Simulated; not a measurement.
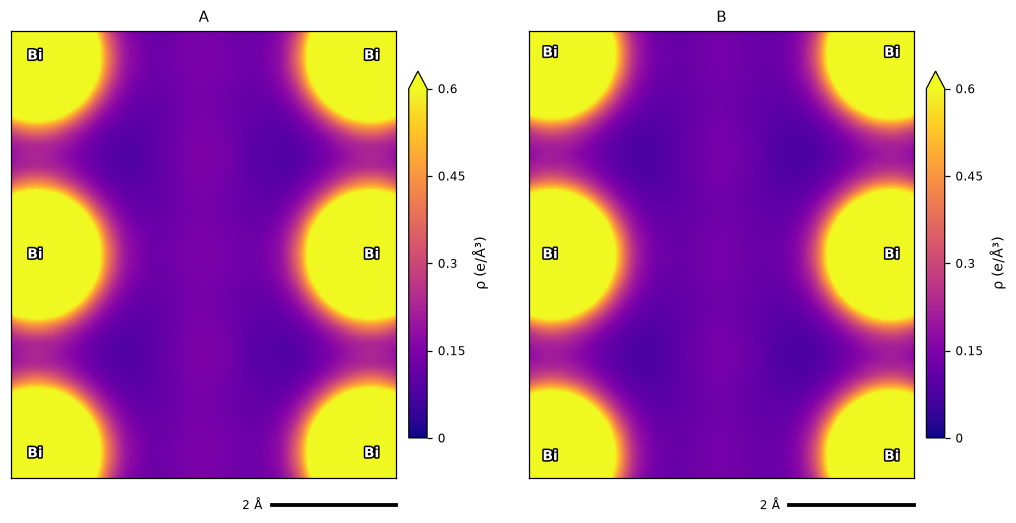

Bi. The valence pseudo-density of two cells that differ in size, on the (100) plane of each (indices in the axes of the calculation cell), at one length scale and on one colour scale: B has 27.9 Å³ an atom and A 26.7.

All numbers below come from DFT, PBEsol, plane waves (420 eV) with PAW, scalar-relativistic.

The density is the valence pseudo-density of a PAW calculation; it isn't the true density close to the nuclei.

The larger cell:

```yaml
crystal:
  lattice:
    - [5.47281, 0.00000, 0.00000]
    - [-2.73640, 4.73959, 0.00000]
    - [0.00000, 0.00000, 3.23224]
  atoms:
    - { symbol: Bi, position: [0.00000, 0.00000, 0.00000] }
    - { symbol: Bi, position: [0.33333, 0.66667, 0.50000] }
    - { symbol: Bi, position: [0.66667, 0.33333, 0.50000] }
```

The smaller cell: a = 5.392 Å, b = 5.392 Å, c = 3.185 Å, α = 90.00°, β = 90.00°, γ = 120.00°.

### What does the compression do to the bonding and the properties?

From the larger cell to the smaller, one Bi–Bi contact goes from 3.23 to 3.18 Å, and the density at its midpoint from 0.21 to 0.23 e/Å³; the pressure goes from 6 to 10 GPa.

Of two timed runs behind this (PBEsol equation of state; inputs of 3 atoms), the shorter took 1.7 s of wall time and the longer 1.8 s, on 2 threads of AMD EPYC 9R45 (Zen 5). Launch command: `dft run input.yaml --threads 2 --pin off --max-ram 5120MiB --backend cpu --events-out ev --progress --plain --runs-dir out`. The hosts were shared, and the program was a development build.
